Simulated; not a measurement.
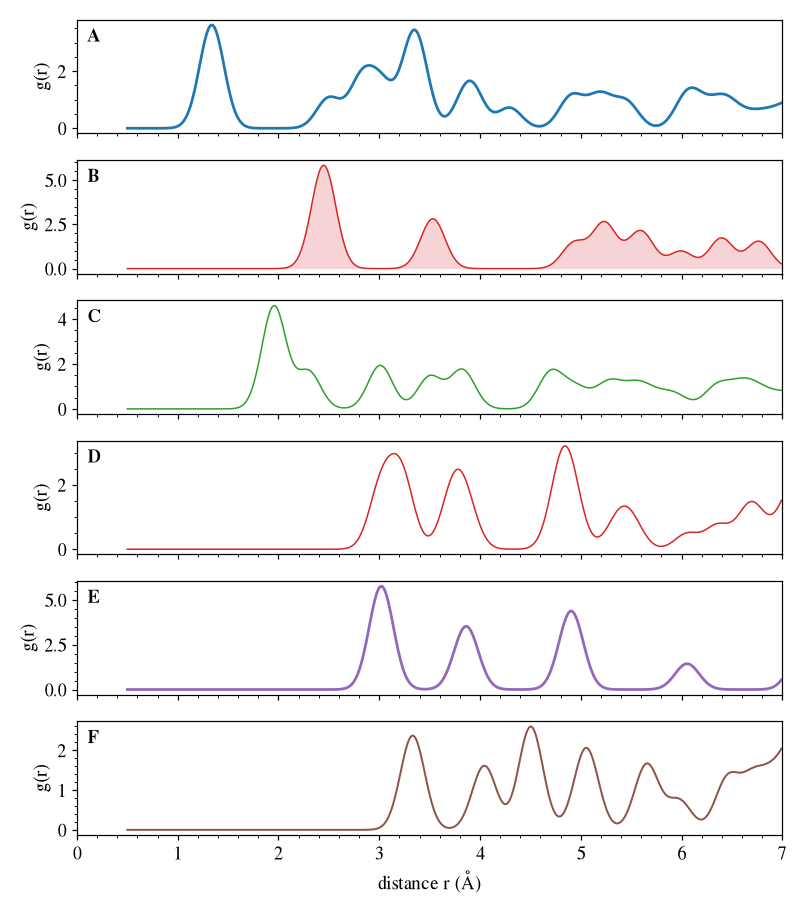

Partial pair correlation functions g(r) computed from the static structure of Al3GaN4, each distance broadened by a Gaussian of σ = 0.12 Å. Structure used: coordinates from a relaxation with DFT PBE, scalar-relativistic, plane waves, PAW; the starting structure was generated, so it need not be a known form of this composition.

```
Al Ga N
1.0
     3.03169    0.00000    0.00000
     0.00000    3.86759    0.00000
     0.00000    0.00000   16.99730
Al Ga N
6 2 8
Direct
  0.00000 0.50000 0.00000
  0.00000 0.00000 0.81180
  0.50000 0.50000 0.68820
  0.50000 0.00000 0.50000
  0.50000 0.50000 0.31180
  0.00000 0.00000 0.18820
  0.50000 0.00000 0.00000
  0.00000 0.50000 0.50000
  0.00000 0.82437 0.68190
  0.00000 0.17563 0.68190
  0.50000 0.67563 0.81810
  0.50000 0.32437 0.81810
  0.50000 0.32437 0.18190
  0.50000 0.67563 0.18190
  0.00000 0.17563 0.31810
  0.00000 0.82437 0.31810
```

> Assign each lettered curve to its atom pair.

panel A is N–N (first distance 1.36 Å); panel B is Al–Ga (first distance 2.46 Å); panel C is Al–N (first distance 1.97 Å); panel D is Al–Al (first distance 3.03 Å); panel E is Ga–Ga (first distance 3.03 Å); panel F is Ga–N (first distance 3.34 Å).

> Tabulate the first and second shells, merging distances less than 0.12 Å apart and averaging over sites.

```
 pair  first shell (Å)  neighbours in it  second shell (Å)  neighbours in the second
  N–N             1.36         1 N per N              2.51                         1
Al–Ga             2.46    1.33 Ga per Al              3.54                      1.33
 Al–N             1.97     2.67 N per Al              2.31                      1.33
Al–Al             3.03       2 Al per Al              3.23                      2.67
Ga–Ga             3.03       2 Ga per Ga              3.87                         2
 Ga–N             3.34        4 N per Ga              4.05                         4
```

Time and hardware: the PBE cell relaxation behind this (8 atoms in its input) needed 20 min of wall time on one thread of Arm Neoverse V2, with a peak memory of 1.4 GiB. Launch command: `dft run input.yaml --threads 1 --pin off --max-ram 2560MiB --backend cpu --events-out ev --progress --plain --runs-dir out`. The host was shared, and the program was a development build.
